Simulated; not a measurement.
System: TiSi.

How it was computed, with an electronic-structure code: a formula put on the sites of a structure type, uncorrected energy per atom over the elements' standard states (H N O F Cl as gases), plane-wave PAW DFT, cell and atoms relaxed at 0 K and 0 GPa, spin start parallel or as listed, metals to 4 meV/atom. Level: PBE, no spin polarisation.

wave cutoff 420 eV.

The names give the starting types; a cell can relax into another structure.

Describe the result: the formation energy of each starting structure type. The cases: CoO type; cinnabar type; CuAu (L1_0); wurtzite type.

The lowest is CuAu (L1_0), at −0.522 eV/atom; the next, cinnabar type, is 0.073 eV/atom higher.

| starting structure type | formation energy (eV/atom) | volume per atom (Å³) | final space group number |
| --- | --- | --- | --- |
| CoO type | −0.443 | 16.52 | 225 |
| cinnabar type | −0.449 | 15.75 | 166 |
| CuAu (L1_0) | −0.522 | 14.51 | 123 |
| wurtzite type | −0.074 | 20.71 | 194 |

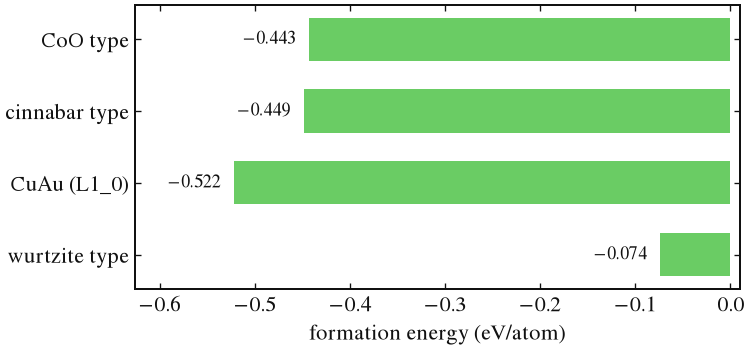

Time and hardware: 4 timed runs behind this (PBE cell relaxation; inputs of 2 to 4 atoms) took 18 s to 3.1 min of wall time each, on one thread of Intel Xeon Platinum 8488C (Sapphire Rapids). The hosts were shared, so the times are rough. The program was a development build.
